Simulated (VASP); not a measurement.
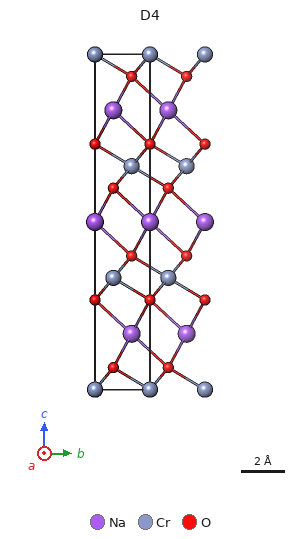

A crystal of NaCrO2 (a generated structure, set up in R-3m), relaxed (cell and atoms) with several dispersion corrections. The picture shows the result with D4. The picture is a ball-and-stick view of the conventional cell (3 times the calculation's cell), repeated 1 × 2 × 1 with one cell outlined, seen along the a axis. Lengths and directions refer to the drawn axes.

Computed with VASP 6.6.1: PBE, VASP PAW PBE potentials, recommended. Settings: plane-wave cutoff 600 eV; k-point mesh 7 × 7 × 7; occupations fermi-dirac; smearing width 0.05 eV; collinear spin.

```
dispersion correction  volume (Å³/atom)  a (Å)   c (Å)
                   D4            10.317  3.003  15.852
                 none                 ?      ?       ?
                   D3            10.227  2.996  15.790
               D3(BJ)            10.223  2.998  15.763
                   D2            10.165  3.005  15.602
                   TS             9.629  2.952  15.313
                TS-HI            10.293  3.013  15.709
```

Estimate the missing row from the others, and compare with the calculation.

With none the volume is the largest of the series, above D4 (10.317). The calculation gives 10.523 Å³/atom (a = 3.021 Å, c = 15.976 Å). In order of volume: TS < D2 < D3(BJ) ≈ D3 < TS-HI < D4 < none; the spread is 9.3 %.

Timing: 7 timed runs behind this (inputs of 4 atoms) needed 12 to 29 min of wall time each (median 18 min), on one MPI rank of Intel Xeon 6975P-C (Granite Rapids). For example: PBE cell relaxation, 12 min; PBE+D4 cell relaxation, 15 min; PBE+D3(BJ) cell relaxation, 15 min; PBE+D3 cell relaxation, 18 min; PBE+D2 cell relaxation, 22 min. Each time covers all that its run computed. The hosts were shared with other jobs, which can slow a run.
